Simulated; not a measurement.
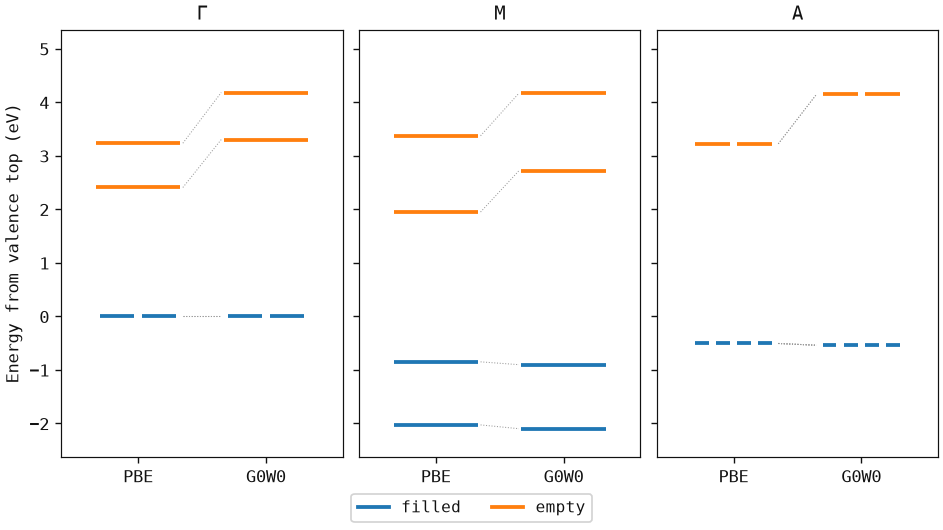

Levels at Γ, M and A in PBE and in G0W0, each set counted from its own valence top. Degenerate partners of corrected states are drawn at the same energy.

System: wurtzite AlP, space group P6_3mc (No. 186), 4 atoms in the cell, relaxed with r2SCAN; a = 3.867 Å, c = 6.352 Å (hexagonal axes). Starting point: PBE, built-in PAW set, no spin polarisation, no spin-orbit coupling, 6×6×2 k mesh, 420 eV cutoff, fixed occupations. Many-body step: G0W0 with empty bands 245, screening cutoff 120 eV and frequency treatment contour deformation.

Question: What does G0W0 do to the gap?

Answer: Over the k points that were corrected, the smallest gap goes from 1.95 eV in PBE (Γ to M) to 2.72 eV in G0W0 (Γ to M), a change of +0.77 eV (+40 %).

Question: What are the quasiparticle weights at the band edges?

Answer: The quasiparticle weight (renormalisation factor) lies between 0.74 and 0.79 for the top filled and first empty levels.

Question: Is the correction a rigid shift of the empty levels?

Answer: Counted from the valence top, the lowest empty level moves by +0.89 eV at Γ, +0.77 eV at M and +0.93 eV at A; over the 12 points that were corrected the shifts run from +0.70 to +0.93 eV: a spread of 0.23 eV on a mean of 0.82 eV, so one scissor shift describes this level only roughly. Only two empty levels a point were corrected, so a higher one could drop under them. The top filled level also moves against the valence top, by −0.12 eV at K.

| k point | PBE direct gap (eV) | G0W0 direct gap (eV) |
| --- | --- | --- |
| Γ | 2.41 | 3.30 |
| M | 2.80 | 3.62 |
| A | 3.73 | 4.69 |

The k mesh is coarse (spacing up to 0.49 Å⁻¹), so the values aren't converged. The usual form of AlP is zincblende. Bands, cutoffs and mesh are finite, so these values aren't at the basis limit.

Cost: the run behind this (4 atoms in its input) took 2.1 min of wall time on 2 threads of Arm Neoverse V1, with a peak memory of 0.67 GiB. Command: `dft run input.yaml --threads 2 --pin off --max-ram 2211MiB --backend cpu --events-out ev --progress --plain --runs-dir out`. The host was shared with other jobs. The program was a development build.
